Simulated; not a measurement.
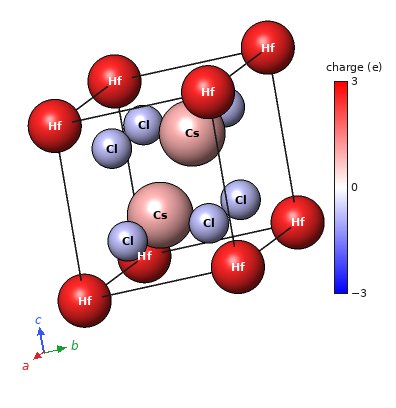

Spheres-only drawing of the structure, looking slightly off an axis. Thin lines show the simulation cell, with boundary atoms drawn in all their periodic places. The atoms of this Cs2HfCl6 cell are coloured by their Bader charge.

Level of theory and settings: unnamed code, DFT, PAW plane waves, HSE06, a cutoff energy of 420 eV, Brillouin-zone sampling on a 2×2×2 mesh, cold smearing of 0.047 eV, no spin polarisation.

Which element is the most positive, and which the most negative?

Most positive: Hf; most negative: Cl. Charges: about Cs +0.9 e; Hf +2.6 e; Cl -0.7 e.

About the cell: it is a generated cell, made by putting these elements into a known structure type (the compound may or may not exist in this form), and it is unrelaxed. It was run through an electronic-structure code as a DFT input.

The run behind this (9 atoms in its input) needed 74 s of wall time on 2 threads (processor not recorded). The program was a development build.
